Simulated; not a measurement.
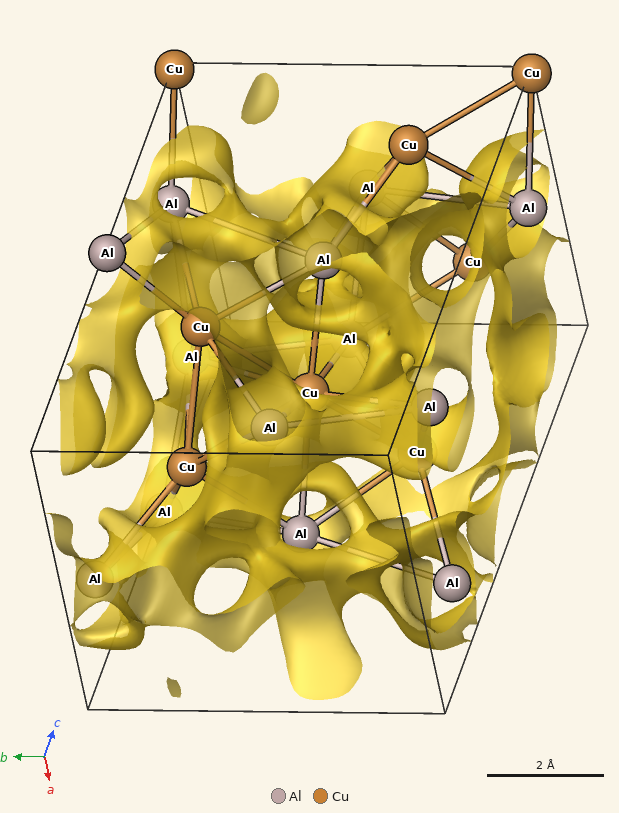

Figure. Al10Cu7. Isosurface of the electron localisation function at 0.55 (yellow), seen at an oblique angle. Core shells and regions of very low density are left out. Sticks mark near contacts.

Space group P1; a generated structure, not necessarily the stable one; computed without spin polarisation.

Theory: DFT r2SCAN, scalar-relativistic, plane waves, PAW.

Core electrons are frozen (PAW), and the valence fields are smoothed inside the atomic spheres.

Question: What do the ELF domains correspond to?

Answer: The ELF exceeds this value in one network that runs through the whole crystal, counted in one cell of 17 atoms. Regions shared between cells count once.

Values along the shortest contacts:
Al–Cu (2.32 Å): the ELF peaks at about 0.70 between the atoms. Cu–Cu (2.39 Å): the ELF is about 0.25 at the midpoint; no localised pair shows between them.

Question: Does the calculation make it a metal, or give it a gap?

Answer: It has no gap at the Fermi level in this calculation.

Cost: a run of the r2SCAN single point behind this (17 atoms in its input) took 3.7 min (wall time) on 4 threads of Intel Xeon Platinum 8488C (Sapphire Rapids), with a peak memory of 2.6 GiB. The host was shared, and the program was a development build.
